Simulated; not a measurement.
System: LaHg₂, space group P6/mmm (No. 191) (cell built by us, not taken from a database).

The given structure:
```yaml
crystal:
  lattice:
    - [5.09486, 0.00000, 0.00000]
    - [-2.54743, 4.41228, 0.00000]
    - [0.00000, 0.00000, 3.59204]
  atoms:
    - { symbol: La, position: [0.00000, 0.00000, 0.00000] }
    - { symbol: Hg, position: [0.33333, 0.66667, 0.50000] }
    - { symbol: Hg, position: [0.66667, 0.33333, 0.50000] }
```

Computed with an electronic-structure code: plane-wave density functional theory, PAW datasets, Methfessel-Paxton smearing 0.2 eV: Eliashberg function alpha2F from a displaced supercell, averaged over each step of the axis. Level: PBE, no spin polarisation.

| setting | value |
| --- | --- |
| PAW set | soft_2 |
| wave cutoff | 420 eV |
| k mesh | 8×8×10 |
| supercell | (2, 2, 2) |
| fine mesh | 16×16×20 |

Describe the result: the Eliashberg function α²F against phonon energy.

One of the two strongest peaks, nearly equal, lies near 9.1 meV, with others near 4.3, 7.6 and 10.8 meV; the spectrum ends near 15.2 meV.

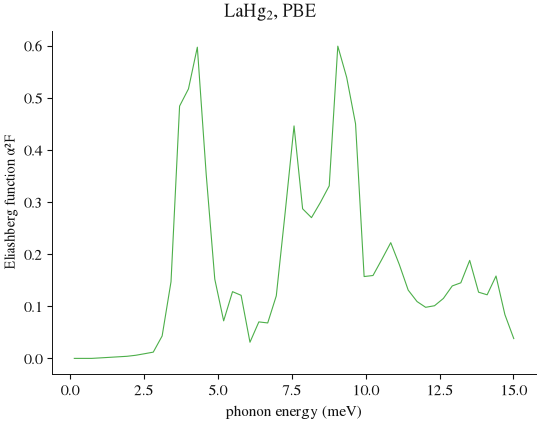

Note: no spin-orbit coupling, which matters for these elements; not converged in the fine mesh; small supercell, couplings not converged in it.

The PBE phonon run behind this took 4.6 min of wall time on 8 threads of Arm Neoverse V1, with a peak memory of 8.8 GiB. Launch command: `dft run input.yaml --threads 8 --pin off --max-ram 15360MiB --backend cpu --events-out ev --progress --plain --runs-dir out`. The host was shared with other jobs. The program was a development build.
